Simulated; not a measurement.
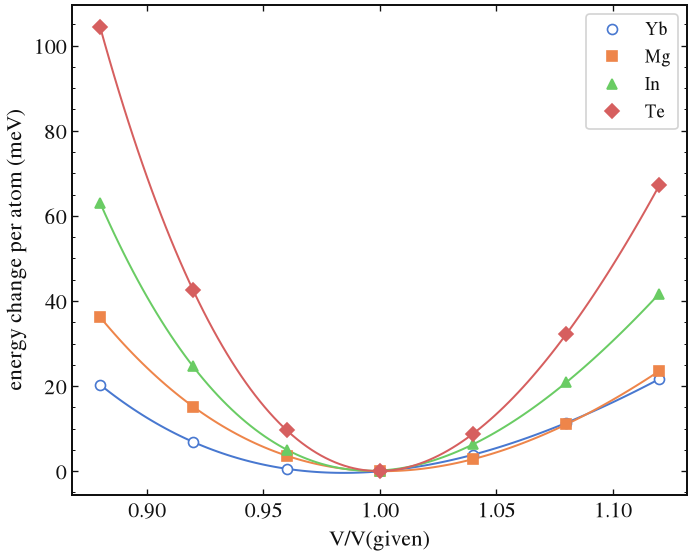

The figure shows the energy change per atom against V/V(given), with one curve for each element, for In, Mg, Te and Yb (all in space group Pm-3m (No. 221)).

Computed with an electronic-structure code: plane-wave DFT, scalar-relativistic PAW made under PBE with cores redone for the functional, no dispersion; the given relaxed cell is scaled uniformly, energy at zero smearing counts from the unscaled cell, pressure at the given Fermi-Dirac smearing is positive in compression. Level: PBEsol, no spin polarisation.

```csv
setting,value
wave cutoff,420 eV
smearing width,0.1 eV
```

Settings that differ: Yb: k mesh 11×11×11; Mg: k mesh 12×12×12; In: k mesh 12×12×12; Te: k mesh 11×11×11; V(given) differs: Yb 34.32 Å³/atom, Mg 26.89 Å³/atom, In 27.39 Å³/atom, Te 31.28 Å³/atom.

Q: Order the curves by fitted bulk modulus, smallest first.

A: Yb 14.1, Mg 23.9, In 41.2, Te 58.8 GPa.

Time and hardware: 28 timed runs behind this (PBEsol equation of state) took 0.42 to 2.1 s of wall time each (median 0.78 s), on 2 threads of various Arm Neoverse and Intel Xeon processors. The hosts were shared with other jobs. The program was a development build.
